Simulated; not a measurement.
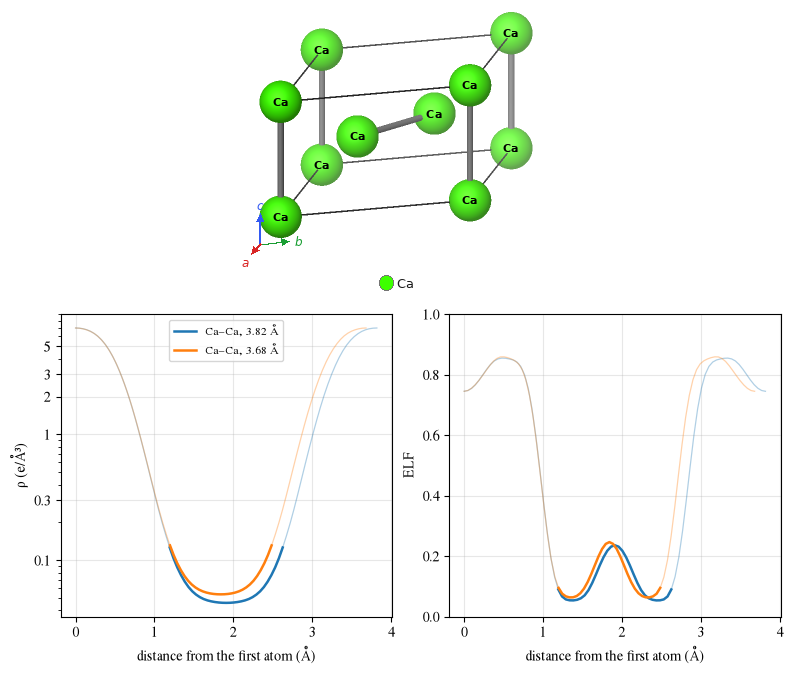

Figure. Ca. Valence charge density (pseudo) and ELF along straight lines between neighbouring atoms. Thin, pale parts lie inside the atomic spheres. The structure is drawn too.

Space group P6/mmm; set up as Ca, omega (AlB2-type); a generated structure, not necessarily the stable one; changed on purpose from its base cell (volume × 1.04).

Level of theory: DFT, BLYP, plane waves (420 eV) with PAW, scalar-relativistic.

In a PAW calculation such maps are meaningful between the atoms, not at the nuclei.

Q: Compare the contacts.

A: Ca–Ca (3.82 Å): ρ at the midpoint is about 0.05 e/Å³; the ELF is about 0.25 at the midpoint; no localised pair shows between them.
Ca–Ca (3.68 Å): ρ at the midpoint is about 0.05 e/Å³; the ELF is about 0.25 at the midpoint: no shared electron pair shows on this line.

Timing: the BLYP equation of state behind this (3 atoms in its input) needed 5.9 s of wall time on 2 threads of Arm Neoverse V1. The host was shared with other jobs. The program was a development build.
